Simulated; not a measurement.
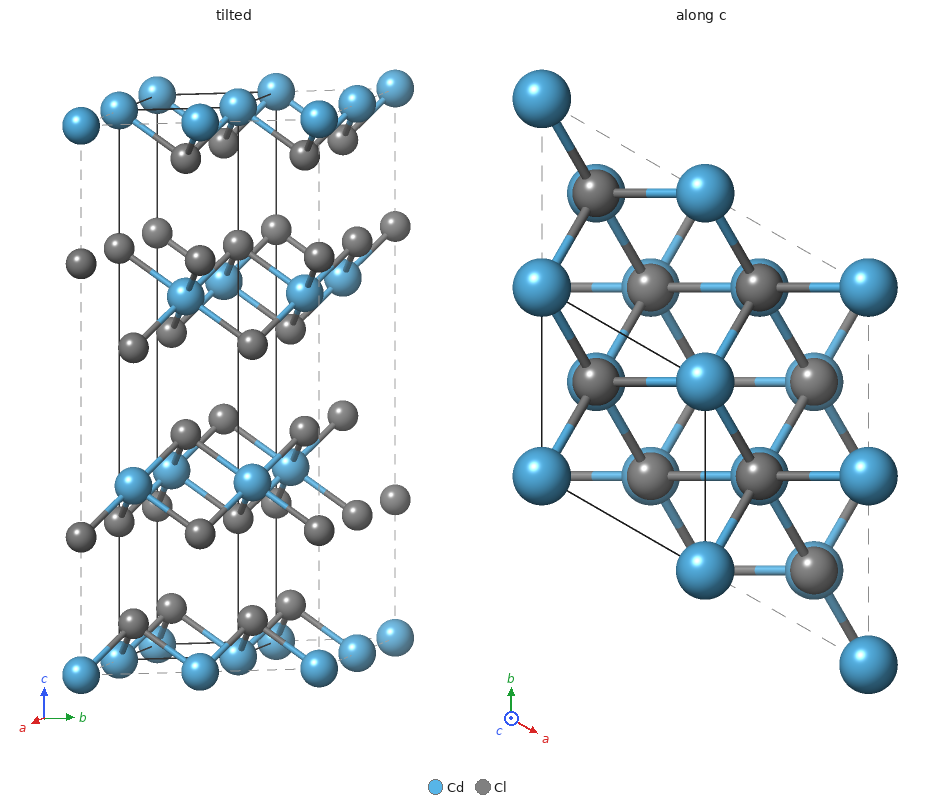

A ball-and-stick rendering, viewed slightly off an axis and along the c axis. The solid frame is a single conventional unit cell within a 2×2×1 block.

CdCl₂, space group R-3m (No. 166), a = 3.83 Å, b = 3.83 Å, c = 17.47 Å, α = 90.00°, β = 90.00°, γ = 120.00°.

Theory: DFT, HSE06 with spin-orbit coupling, plane waves, PAW. Numerical settings: a basis cut at 420 eV, k-points about 0.48 Å⁻¹ apart, no moments seeded, so the run stays non-magnetic, spinor wavefunctions.

**Does it come out as a metal, or with a gap?**

An insulator at this level, with a gap of 4.91 eV, indirect; the smallest direct gap is 5.10 eV.

The initial geometry was a structure type filled with these elements by a generator (whether the compound takes this form wasn't checked). Earlier steps of the study may have refined or changed the cell and positions. The program was used for an electronic-structure calculation on it.

Timing: the run behind this (3 atoms in its input) took 9.4 min on 2 threads of Intel Xeon at 2.5 GHz (Skylake/Cascade Lake), with a peak memory of 1.8 GiB. The host was shared with other jobs. The program was a development build.
